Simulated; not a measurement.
# Zr₈N₅: what the fields show

Input

```
crystal:
  lattice:
    - [0.018356, 4.595152, -4.595141]
    - [4.613417, 4.613474, -3.3e-05]
    - [4.613451, -1.0e-06, -4.613498]
  atoms:
    - { symbol: Zr, position: [0.2429663847, 0.755885324, 0.2503427122] }
    - { symbol: Zr, position: [0.2429157052, 0.2501230663, 0.2503531368] }
    - { symbol: Zr, position: [0.7582479922, 0.7488653498, 0.2433438256] }
    - { symbol: Zr, position: [0.7695959275, 0.2431557255, 0.2433920962] }
    - { symbol: Zr, position: [0.2316361817, 0.7558126495, 0.7560522861] }
    - { symbol: Zr, position: [0.2429664812, 0.2501134045, 0.7561164673] }
    - { symbol: Zr, position: [0.7582724504, 0.7488687315, 0.7491116793] }
    - { symbol: Zr, position: [0.7582726648, 0.2430963116, 0.7490980454] }
    - { symbol: "N", position: [0.5006030717, 0.9995066222, 0.9997224535] }
    - { symbol: "N", position: [0.0006116296, 0.4995045885, 0.9997161538] }
    - { symbol: "N", position: [0.0006124773, 0.9994797856, 0.9997295717] }
    - { symbol: "N", position: [0.0006193125, 0.4994904672, 0.4997258911] }
    - { symbol: "N", position: [0.0006060575, 0.9994800133, 0.4997273462] }
basis:
  ecutwfc: 420
kpoints:
  mp_grid: { grid: [6, 6, 6] }
hamiltonian:
  xc: pbe
scf:
  occupations: { method: gaussian, width: 0.1 }
  n_extra_bands: 8
output:
  forces: true
  stress: true
  eigenvalues: true
  populations: true
  dos:
    method: { smearing: { sigma: 0.1, scheme: gaussian } }
    projected: true
    de: 0.02
  write_density: true
  write_potential: true
  elf: true
  volumetric_format: npy
```

Launched as:

```sh
dft run input.yaml --threads 4 --pin off --max-ram 9216MiB --backend cpu --events-out ev --progress --plain --runs-dir out
```

Below, planes, directions and counts refer to the conventional cell (a = 6.52 Å, b = 6.52 Å, c = 15.89 Å, α = 90.00°, β = 90.00°, γ = 120.00°).

Space group R-3m (the run itself found P1); a generated structure, not necessarily the stable one; computed without spin polarisation.

Method: DFT PBE, scalar-relativistic, plane waves, PAW.

In a PAW calculation such maps are meaningful between the atoms, not at the nuclei.

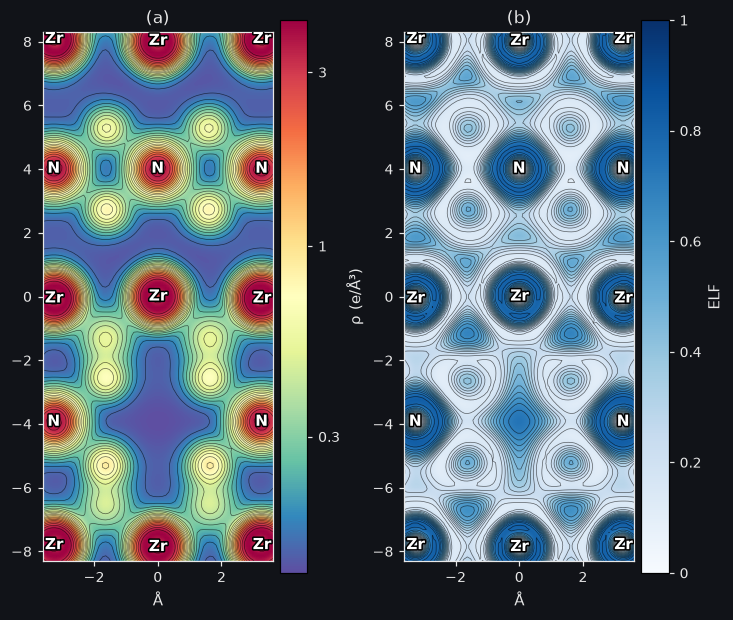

Figure 1. (a) valence pseudo-density; (b) electron localisation function on the (010) plane of the conventional cell.

Read the bonding off the picture.

- The plane passes through Zr and N nuclei.
- Atoms just off the plane (Zr, 0.9 Å away and N, 0.9 Å away) can leave unmarked features too.
- Zr–Zr (3.26 Å): ρ at the midpoint is about 0.17 e/Å³; the ELF is about 0.20 at the midpoint: no localised pair shows between them.
- Between the atoms the lowest density in this plane is 0.13 e/Å³.
- The ELF has a maximum of about 0.75 in the space between the atoms, 2.3 Å from six Zr atoms, on no atom or two-centre bond.
- The features right at Zr lie inside the PAW spheres, where the map follows smoothed inner orbitals and isn't to be read closely.

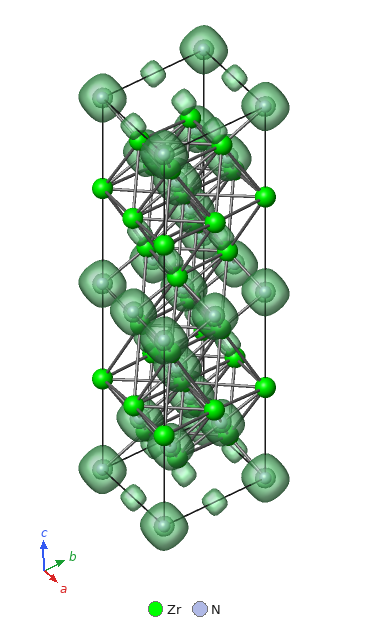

Figure 2. Isosurface of the ELF at 0.65 (green), seen at an oblique angle. Only the valence region is drawn (cores and ρ < 0.01 e/Å³ removed). Sticks mark near contacts.

Describe the localisation domains.

The surface consists of 15 regions wrapped around N (the valence shell of each) and nine pockets between the atoms, centred on no nucleus (multi-centre or interstitial), counted in one cell of 39 atoms. Any copies at cell faces, edges or corners count once. Profiles from the grid: Zr–N (2.25 Å): the ELF peaks at about 0.80 in the valence shell of N, 0.6 Å from its nucleus, and drops to about 0.15 between the two atoms; no localised pair shows between them. Zr–Zr (3.12 Å): the ELF is about 0.15 at the midpoint; no shared electron pair shows on this line.

Does the calculation make it a metal, or give it a gap?

It is gapless in this calculation (a metal or semimetal).

The PBE single point behind this (13 atoms in its input) took 56 s of wall time on 4 threads of Arm Neoverse V2, with a peak memory of 1.3 GiB. The host was shared, and the program was a development build.
